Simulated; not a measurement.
## Pa: a changed input and its effect

System: Pa (I4/mmm, 1 atom in the cell).
Method of run 1: DFT PBE, scalar-relativistic, plane waves, PAW, no spin polarisation.

The structure was made by a generator; it need not be a known phase. Text and figures count atoms from 1; the logs count them from 0 in places.

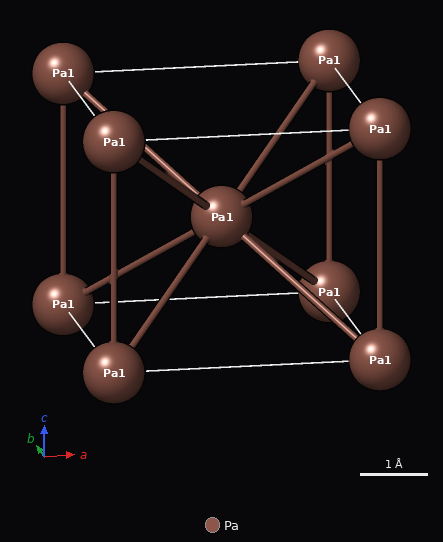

Figure 1. The structure (ball-and-stick view of the cell 2 times as large as that of the calculation, set on its symmetry axes, seen slightly off an axis; atoms are numbered from 1 in the order of the input).

### Input, run 1
```yaml
crystal:
  lattice:
    - [-2.02635, 2.02635, 1.78785]
    - [2.02635, -2.02635, 1.78785]
    - [2.02635, 2.02635, -1.78785]
  atoms:
    - { symbol: Pa, position: [0.0, 0.0, 0.0] }
basis:
  ecutwfc: 420
kpoints:
  mp_grid: { grid: [18, 18, 18] }
hamiltonian:
  xc: pbe
scf:
  occupations: { method: gaussian, width: 0.15 }
output:
  forces: true
  stress: true
  eigenvalues: true
```

Launched with:
```bash
dft run input.yaml --threads 2 --pin off --max-ram 5120MiB --backend cpu --events-out ev --progress --plain --runs-dir out
```

Hardware: 2 threads of Intel Xeon (Sapphire Rapids), 176 GiB of memory available, shared host.

### Output, shortened to warnings, some set-up lines, iterations and results (run 1)
```
Basis set: ecut = 420 eV, 569 PW (Γ), exchange–correlation on 48×48×48 points (8 copies of the dense FFT grid, shifted against one another)
Symmetry: 16 space group operations
k-points: 480 of 5832
Initial density: superposition of atomic densities (neutral atoms: chi_scale 0, normalization atom), corrected by the library's trained network
[...]
SCF iter   1: F=—  HF=-13647.573548 eV  |F-HF|=—  |Δ(HF+E_count)|=         —  Δρ=1.02e-2  dr2=7.69e-3  ethr=1.77e-3  ⟨swp⟩=5.7  Hψ=40657  notcnv=0
SCF iter   2: F=—  HF=-13647.578414 eV  |F-HF|=—  |Δ(HF+E_count)|=   4.87e-3  Δρ=5.90e-3  dr2=2.77e-3  ethr=5.91e-5  ⟨swp⟩=1.1  Hψ=11607  notcnv=0
SCF iter   3: F=—  HF=-13647.580848 eV  |F-HF|=—  |Δ(HF+E_count)|=   2.43e-3  Δρ=6.16e-4  dr2=7.69e-5  ethr=2.13e-5  ⟨swp⟩=2.0  Hψ=9252  notcnv=0
SCF iter   4: F=—  HF=-13647.580870 eV  |F-HF|=—  |Δ(HF+E_count)|=   2.18e-5  Δρ=1.94e-4  dr2=1.25e-5  ethr=5.91e-7  ⟨swp⟩=1.2  Hψ=7312  notcnv=0
SCF iter   5: F=—  HF=-13647.580869 eV  |F-HF|=—  |Δ(HF+E_count)|=   4.32e-7  Δρ=3.47e-5  dr2=1.79e-7  ethr=9.65e-8  ⟨swp⟩=2.1  Hψ=9289  notcnv=0
SCF iter   6: F=-13647.580870 eV  HF=-13647.580870 eV  |F-HF|=6.01e-9  |Δ(HF+E_count)|=   7.38e-8  Δρ=9.89e-6  dr2=1.78e-8  ethr=7.69e-10  ⟨swp⟩=7.7  Hψ=33904  notcnv=0
SCF 1 converged in 6 iterations: F = -13647.580870 eV  dr2 = 1.78e-8
SCF converged after 6 iterations
Free energy (F): -13647.580870 eV
Harris-Foulkes:  -13647.580870 eV  (|F-HF|=6.01e-9)
Internal energy: -13647.548529 eV  (E = F + TS)
E sigma→0 (E₀):  -13647.564699 eV
Entropy (-TS):   -0.032341 eV (-32.341 meV/atom)
Fermi energy:    16.821603 eV
--- Per-component energies (eV) ---
  E_band       = 19.617197
  E_kinetic    = 245.934121
  E_local      = -362.095340  (includes V_loc(G=0)·N_el)
  E_nonlocal   = 189.353452
  E_hartree    = 111.910239
  E_xc         = -234.180543
  E_vxc        = -177.176503  (∫ρ·V_xc dr)
  E_paw        = -12459.837048  (= ΣΔE_a)
  E_vpaw       = -100.219471  (= ΣTr[D̂ρ^β])
  E_aug_tail   = 0.000003  (compensation charges beyond the density's cutoff)
  E_ewald      = -1138.633412
  E_smearing   = -0.032341  (= −TS)
  E_closure    = -0.000000  (closes the sum)
  Σ components = -13647.580870   (vs F -13647.580870, Δ=0.00e0)
--- Forces (eV/Å), atoms counted from 1 ---
  atom   1  Pa     0.00000000     0.00000000     0.00000000
  max |Σ_I F_I| component: 3.08e-33 eV/Å
--- Stress (GPa, compression-positive) ---
       -8.519481       0.000000      -0.000000
        0.000000      -8.519481      -0.000000
        0.000000       0.000000     -17.316405
  P = ⅓ Tr σ = -11.4518 GPa (-114.518 kbar)
```

For run 2 the input was changed thus:
```diff
-    - [-2.02635, 2.02635, 1.78785]
-    - [2.02635, -2.02635, 1.78785]
-    - [2.02635, 2.02635, -1.78785]
+    - [-1.987, 1.987, 1.724]
+    - [1.987, -1.987, 1.724]
+    - [1.987, 1.987, -1.724]
```

Predict how the results change.

With the same functional and potentials, run 2 lies 145.1 meV per atom lower. The pressure goes from −11.45 to −7.39 GPa. The volume per atom goes from 29.36 to 27.23 Å³. The number of SCF iterations is the same. The plane waves at Γ go from 569 to 537. On the same kind of shared host run 2 took about 0.6 times as long.

### Output, shortened to warnings, some set-up lines, iterations and results (run 2)
```
Basis set: ecut = 420 eV, 537 PW (Γ), exchange–correlation on 48×48×48 points (8 copies of the dense FFT grid, shifted against one another)
Symmetry: 16 space group operations
k-points: 480 of 5832
Initial density: superposition of atomic densities (neutral atoms: chi_scale 0, normalization atom), corrected by the library's trained network
[...]
SCF iter   1: F=—  HF=-13647.718681 eV  |F-HF|=—  |Δ(HF+E_count)|=         —  Δρ=1.03e-2  dr2=6.61e-3  ethr=1.77e-3  ⟨swp⟩=5.6  Hψ=41769  notcnv=0
SCF iter   2: F=—  HF=-13647.723527 eV  |F-HF|=—  |Δ(HF+E_count)|=   4.85e-3  Δρ=5.97e-3  dr2=2.39e-3  ethr=5.08e-5  ⟨swp⟩=1.1  Hψ=11634  notcnv=0
SCF iter   3: F=—  HF=-13647.725938 eV  |F-HF|=—  |Δ(HF+E_count)|=   2.41e-3  Δρ=4.45e-4  dr2=2.84e-5  ethr=1.84e-5  ⟨swp⟩=2.0  Hψ=9405  notcnv=0
SCF iter   4: F=—  HF=-13647.725946 eV  |F-HF|=—  |Δ(HF+E_count)|=   8.94e-6  Δρ=1.44e-4  dr2=4.35e-6  ethr=2.19e-7  ⟨swp⟩=2.5  Hψ=9987  notcnv=0
SCF iter   5: F=—  HF=-13647.725946 eV  |F-HF|=—  |Δ(HF+E_count)|=   1.97e-7  Δρ=3.98e-5  dr2=3.79e-7  ethr=3.35e-8  ⟨swp⟩=2.5  Hψ=10123  notcnv=0
SCF iter   6: F=-13647.725946 eV  HF=-13647.725946 eV  |F-HF|=1.27e-8  |Δ(HF+E_count)|=   4.32e-8  Δρ=1.23e-5  dr2=3.18e-8  ethr=7.69e-10  ⟨swp⟩=7.7  Hψ=27797  notcnv=0
SCF 1 converged in 6 iterations: F = -13647.725946 eV  dr2 = 3.18e-8
SCF converged after 6 iterations
Free energy (F): -13647.725946 eV
Harris-Foulkes:  -13647.725946 eV  (|F-HF|=1.27e-8)
Internal energy: -13647.696356 eV  (E = F + TS)
E sigma→0 (E₀):  -13647.711151 eV
Entropy (-TS):   -0.029591 eV (-29.591 meV/atom)
Fermi energy:    18.280225 eV
--- Per-component energies (eV) ---
  E_band       = 38.816827
  E_kinetic    = 248.348419
  E_local      = -325.685110  (includes V_loc(G=0)·N_el)
  E_nonlocal   = 189.505161
  E_hartree    = 102.753729
  E_xc         = -235.225735
  E_vxc        = -178.618683  (∫ρ·V_xc dr)
  E_paw        = -12459.922539  (= ΣΔE_a)
  E_vpaw       = -100.239521  (= ΣTr[D̂ρ^β])
  E_aug_tail   = 0.000003  (compensation charges beyond the density's cutoff)
  E_ewald      = -1167.470283
  E_smearing   = -0.029591  (= −TS)
  E_closure    = -0.000000  (closes the sum)
  Σ components = -13647.725946   (vs F -13647.725946, Δ=0.00e0)
--- Forces (eV/Å), atoms counted from 1 ---
  atom   1  Pa     0.00000000     0.00000000     0.00000000
  max |Σ_I F_I| component: 1.97e-31 eV/Å
--- Stress (GPa, compression-positive) ---
       -4.477075       0.000000       0.000000
        0.000000      -4.477075      -0.000000
        0.000000      -0.000000     -13.216066
  P = ⅓ Tr σ = -7.3901 GPa (-73.901 kbar)
```

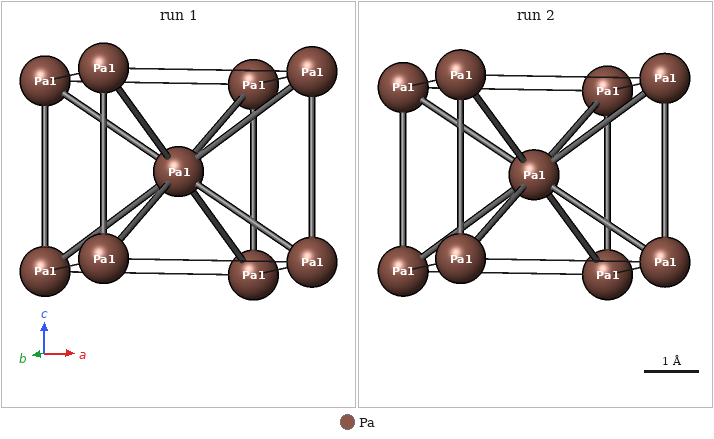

Figure 2. The two input geometries at one scale (ball-and-stick view of the cell 2 times as large as that of the calculation, set on its symmetry axes, seen at an oblique angle). The atoms keep their places relative to the cell (all moves are under 0.005 Å). The drawn cell changes as follows: a = b 4.053 → 3.974 Å (−1.9 %), c 3.576 → 3.448 Å (−3.6 %); the volume changes by −7.3 %. Among the contacts that change: Pa1–Pa1 3.576 → 3.448 Å.

### The two runs side by side

| quantity | run 1 | run 2 |
| --- | --- | --- |
| outcome | converged | converged |
| free energy per atom (eV) | −13647.5809 | −13647.7259 |
| energy per atom, smearing taken to zero (eV) | −13647.5647 | −13647.7112 |
| gap on the mesh (eV) | 0.00 | 0.00 |
| pressure (GPa) | −11.45 | −7.39 |
| volume per atom (Å³) | 29.36 | 27.23 |
| largest force (eV/Å) | 0.000 | 0.000 |
| SCF iterations | 6 | 6 |
| irreducible k-points | 480 | 480 |
| plane waves at Γ | 569 | 537 |
| wall time (shared host) | 7.7 s | 4.6 s |

For both runs: Spin–orbit coupling is left out, which matters for Pa.
